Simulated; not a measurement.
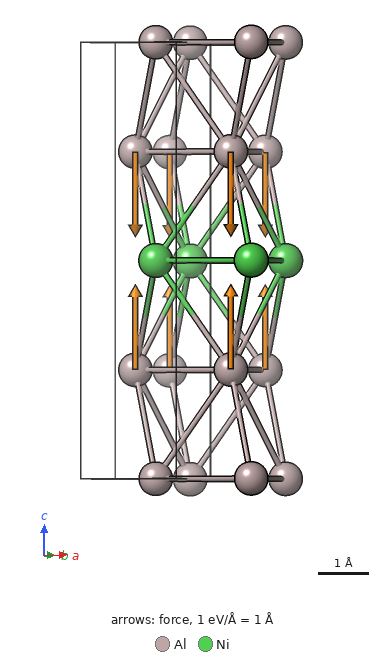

Starting geometry of crystalline Al3Ni (a generated structure, set up in P-6m2) (coarse preliminary run) with the computed forces as orange arrows. A ball-and-stick model of the cell of the calculation, repeated 2 × 2 × 1 with one cell outlined, seen from a free direction.

Computed with DFT PBE, scalar-relativistic, plane waves, PAW. (plane-wave cutoff 420 eV; k-point mesh 6 × 6 × 2; occupations gaussian; smearing width 0.1 eV; collinear spin; cell and atoms relaxed; force threshold 0.04 eV/Å; at most 70 steps)

**What follows when this structure is relaxed?**

It isn't relaxed: the largest force vector, on Al atoms, is 1.75 eV/Å. The atoms end up moving mostly along the starting forces (cosine between the two patterns 1.00). The largest moves relative to the cell, 0.27 Å, are those of Al atoms. Ni stays in place. The volume changes by +3.0 %, with a = b 2.726 → 2.809 Å (+3.0 %), c 8.842 → 8.574 Å (−3.0 %). Among the contacts that change: Al–Ni 2.714 → 2.480 Å, Al–Al 2.714 → 2.905 Å, Ni–Ni 2.726 → 2.809 Å, Al–Al 2.726 → 2.809 Å. The space group stays P-6m2 (No. 187). After 4 accepted moves (5 points after the start) the energy has fallen by 148 meV per atom. Largest force component: 1.7 eV/Å at the start, 0.0071 eV/Å at the end. Pressure: 1.85 GPa at the start and −0.16 GPa at the end. At 1 point the geometry stayed and the basis and grid were re-selected for the new cell (energy shift of 0.3 meV per atom at most each time). The program noted that the starting moments weren't kept. Cost: 31 s on 1 thread of Arm Neoverse V2 (shared host), peak memory 0.32 GiB.

Limits of the set-up: the k-point mesh is coarse for a cell with partly filled bands.
